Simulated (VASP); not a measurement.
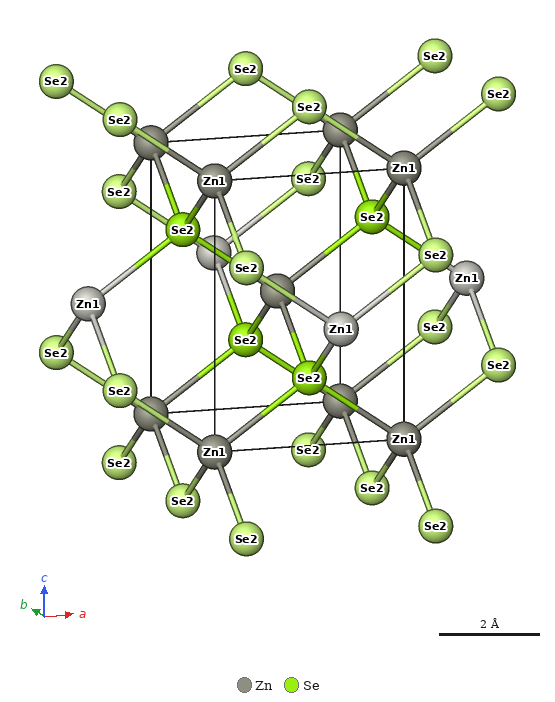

Fig. 1: The structure as given in the input (ball-and-stick view of the cell 2 times as large as that of the calculation, set on its symmetry axes, seen slightly off an axis; neighbours outside the cell are drawn fainter; atoms are numbered from 1 in the order of the input). Near neighbours in the crystal (not all of them lie inside the picture): Zn has 4 Se at 2.44 Å; Se has 4 Zn at 2.44 Å.

## Two runs on ZnSe

System: ZnSe (2 atoms in the cell).
Method of run 1: DFT, PBE, plane waves, PAW (VASP 6.6.1).

The structure was built on a prototype by a generator. The geometry comes from this level: r2SCAN (a point of a series of strains). 

**INCAR, run 1**
```
ENCUT = 520.000000
SIGMA = 0.020000
EDIFF = 1.00e-07
GGA = PE
PREC = Accurate
IBRION = -1
ISIF = 2
ISMEAR = -1
NBANDS = 16
NELM = 120
NSW = 0
LASPH = .TRUE.
LCHARG = .FALSE.
LWAVE = .FALSE.
LREAL = .FALSE.
```

**KPOINTS, run 1**
```
KPOINTS created by Atomic Simulation Environment
0
Gamma
8 8 8
0 0 0
```

**KPOINTS_OPT, run 1**
```
special points
6
Reciprocal
0.0000000000 0.0000000000 0.0000000000 1
-0.5000000000 -0.5000000000 0.0000000000 1
-0.3750000000 -0.3750000000 0.2500000000 1
-0.3750000000 0.0000000000 0.3750000000 1
0.0000000000 0.0000000000 0.5000000000 1
-0.5000000000 -0.2500000000 0.2500000000 1
```

**POSCAR, run 1**
```
Zn Se
 1.0000000000000000
     0.0000000000000000    2.8324206848000002    2.8324206848000002
     2.7757722711000001    0.0000000000000000    2.8324206848000002
     2.7757722711000001    2.8324206848000002    0.0000000000000000
 Zn  Se
   1   1
Cartesian
  0.0000000000000000  0.0000000000000000  0.0000000000000000
  1.3878861355500001  1.4162103424000001  1.4162103424000001
```

Command:
```bash
mpirun -np 1 vasp_std
```

Hardware: 1 CPU thread, shared host.

**OSZICAR and lines of OUTCAR (run 1)**
```
N       E                     dE             d eps       ncg     rms          rms(c)
DAV:   1     0.872676848269E+02    0.87268E+02   -0.88811E+03  1888   0.129E+03
DAV:   2    -0.893295243064E+00   -0.88161E+02   -0.82787E+02  2104   0.251E+02
DAV:   3    -0.624589196548E+01   -0.53526E+01   -0.53336E+01  2232   0.608E+01
DAV:   4    -0.628819789513E+01   -0.42306E-01   -0.42302E-01  2360   0.580E+00
DAV:   5    -0.628839170364E+01   -0.19381E-03   -0.19381E-03  2352   0.357E-01    0.494E+00
DAV:   6    -0.601961672964E+01    0.26877E+00   -0.53313E-01  2800   0.243E+01    0.376E+00
DAV:   7    -0.600002326087E+01    0.19593E-01   -0.15764E-01  2240   0.356E+00    0.159E+00
DAV:   8    -0.599977203522E+01    0.25123E-03   -0.44757E-03  2512   0.708E-01    0.459E-01
DAV:   9    -0.599998375430E+01   -0.21172E-03   -0.11128E-03  2264   0.255E-01    0.656E-02
DAV:  10    -0.600009384630E+01   -0.11009E-03   -0.21577E-04  2432   0.109E-01    0.246E-02
DAV:  11    -0.600008230918E+01    0.11537E-04   -0.41774E-05  2224   0.556E-02    0.493E-03
DAV:  12    -0.600008328927E+01   -0.98009E-06   -0.55603E-06  2456   0.140E-02    0.254E-03
DAV:  13    -0.600008358341E+01   -0.29414E-06   -0.45571E-07  2320   0.488E-03    0.122E-03
DAV:  14    -0.600008355078E+01    0.32634E-07   -0.28421E-08  1984   0.187E-03
   1 F= -.60000836E+01 E0= -.60000836E+01  d E =-.571391E-11
       N       E                     dE             ncg
DAV:   1     0.182678051514E+04   -0.32559E+04      192
DAV:   2     0.129134465151E+04   -0.53544E+03      216
DAV:   3     0.125770370831E+04   -0.33641E+02      224
DAV:   4     0.125742427067E+04   -0.27944E+00      256
DAV:   5     0.125742312178E+04   -0.11489E-02      224
DAV:   6     0.125742311250E+04   -0.92815E-05      256
DAV:   7     0.125742311240E+04   -0.98216E-07      232
[... from OUTCAR:]
   NELECT =      18.0000    total number of electrons
 E-fermi :   2.2395
  free  energy   TOTEN  =        -6.0000835508 eV
  energy  without entropy=       -6.0000835508  energy(sigma->0) =       -6.00008355
```

The input of run 2 differs as follows (lines with − go, lines with + come):
```diff
-SIGMA = 0.020000
+SIGMA = 0.010000
-GGA = PE
+ALGO = Normal
+METAGGA = R2SCAN
-ISMEAR = -1
+ISMEAR = 0
```

Predict how the results change.

The total energies belong to different methods, so their difference says nothing on which is more stable or more accurate. The gap on the mesh goes from 1.33 to 1.91 eV. The pressure goes from 3.85 to 1.49 GPa. The functional changes from PBE to R2SCAN. The SCF takes 17 iterations against 14.

**OSZICAR and lines of OUTCAR (run 2)**
```
N       E                     dE             d eps       ncg     rms          rms(c)
DAV:   1     0.679215566139E+02    0.67922E+02   -0.90586E+03  1888   0.132E+03
DAV:   2    -0.221013498376E+02   -0.90023E+02   -0.84559E+02  2112   0.257E+02
DAV:   3    -0.276300611799E+02   -0.55287E+01   -0.55100E+01  2208   0.631E+01
DAV:   4    -0.276715970816E+02   -0.41536E-01   -0.41532E-01  2392   0.590E+00
DAV:   5    -0.276717651092E+02   -0.16803E-03   -0.16803E-03  2312   0.336E-01    0.523E+00
DAV:   6    -0.249182708692E+02    0.27535E+01   -0.13196E+00  2008   0.325E+01    0.482E+00
DAV:   7    -0.248884233460E+02    0.29848E-01   -0.30684E-01  2392   0.881E+00    0.229E+00
[...]
DAV:  17    -0.249035692996E+02   -0.91952E-07   -0.57303E-09  1080   0.111E-03
   1 F= -.24903569E+02 E0= -.24903569E+02  d E =-.351279E-49
       N       E                     dE             ncg
DAV:   1     0.179907386807E+04   -0.32836E+04      192
DAV:   2     0.124499100019E+04   -0.55408E+03      216
DAV:   3     0.121005733656E+04   -0.34934E+02      240
DAV:   4     0.120978821380E+04   -0.26912E+00      240
DAV:   5     0.120978710476E+04   -0.11090E-02      240
DAV:   6     0.120978709586E+04   -0.88988E-05      240
DAV:   7     0.120978709577E+04   -0.96637E-07      248
[... from OUTCAR:]
   NELECT =      18.0000    total number of electrons
 E-fermi :   1.6379
  free  energy   TOTEN  =       -24.9035692996 eV
  energy  without entropy=      -24.9035692996  energy(sigma->0) =      -24.90356930
```

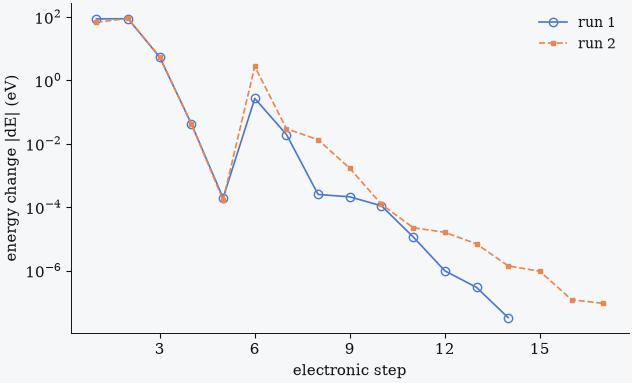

Fig. 2: Convergence of the two runs: energy change |dE| against the electronic step. Run 1 takes 14 steps in all, and run 2 takes 17.

**The two runs side by side**

| quantity | run 1 | run 2 |
| --- | --- | --- |
| outcome | converged | converged |
| free energy per atom (eV) | −3.0000 | −12.4518 |
| gap on the mesh (eV) | 1.33 | 1.91 |
| pressure (GPa) | 3.85 | 1.49 |
| largest force (eV/Å) | 0.000 | 0.000 |
| SCF iterations | 14 | 17 |
| irreducible k-points | 59 | 59 |

Wall-clock times with 2 atoms in the input: PBE single point, 38 s; r2SCAN single point, 2.6 min. They ran on one MPI rank of Intel Xeon Platinum 8488C. The times give a sense of scale, and aren't a controlled comparison. The machines were shared with other jobs, which can slow a run.
